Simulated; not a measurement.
System: wurtzite SiC, space group P6_3mc, 4 atoms in the cell, relaxed with r2SCAN; a = 3.075 Å, c = 5.048 Å (hexagonal axes). Starting point: PBE, built-in PAW set, no spin polarisation, no spin-orbit coupling, 6×6×4 k mesh, 420 eV cutoff, fixed occupations. Many-body step: G0W0 with empty bands 123, screening cutoff 120 eV and frequency treatment contour deformation.

In PBE the smallest gap over these k points is 2.27 eV, with direct gaps of 3.97 eV at M, 4.80 eV at Γ and 6.11 eV at K.

What does G0W0 give?

Answer. Over the k points that were corrected, the smallest gap goes from 2.27 eV in PBE (Γ to K) to 2.99 eV in G0W0 (Γ to K), a change of +0.72 eV (+31 %). Counted from the valence top, the lowest empty level moves by +0.82 eV at M, +1.05 eV at Γ and +0.72 eV at K; over the 12 points that were corrected the shifts run from +0.72 to +1.06 eV: a spread of 0.34 eV on a mean of 0.91 eV, so one scissor shift doesn't describe this level. Only two empty levels a point were corrected, so a higher one could drop under them. The top filled level also moves against the valence top, by −0.30 eV at K. The quasiparticle weight (renormalisation factor) lies between 0.77 and 0.82 for the top filled and first empty levels.

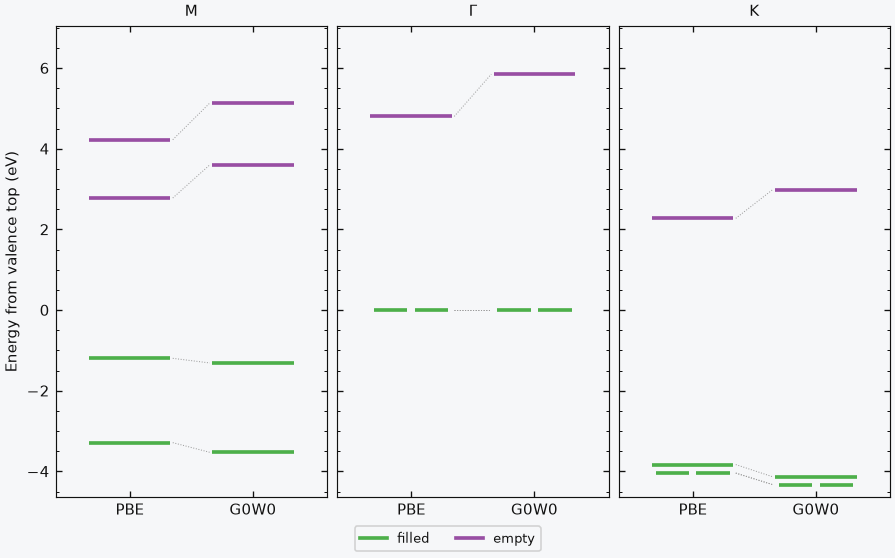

Levels at M, Γ and K in PBE and in G0W0, each set counted from its own valence top. Degenerate partners of corrected states are drawn at the same energy.

```
k point  PBE direct gap (eV)  G0W0 direct gap (eV)
      M                 3.97                  4.91
      Γ                 4.80                  5.85
      K                 6.11                  7.12
```

The k mesh is thin for GW. Bands, cutoffs and mesh are finite, so these values aren't at the basis limit.

Time and hardware: the run behind this (4 atoms in its input) took 53 s of wall time on 2 threads of Arm Neoverse V1, with a peak memory of 0.37 GiB. The command was `dft run input.yaml --threads 2 --pin off --max-ram 2211MiB --backend cpu --events-out ev --progress --plain --runs-dir out`. The host was shared with other jobs. The program was a development build.
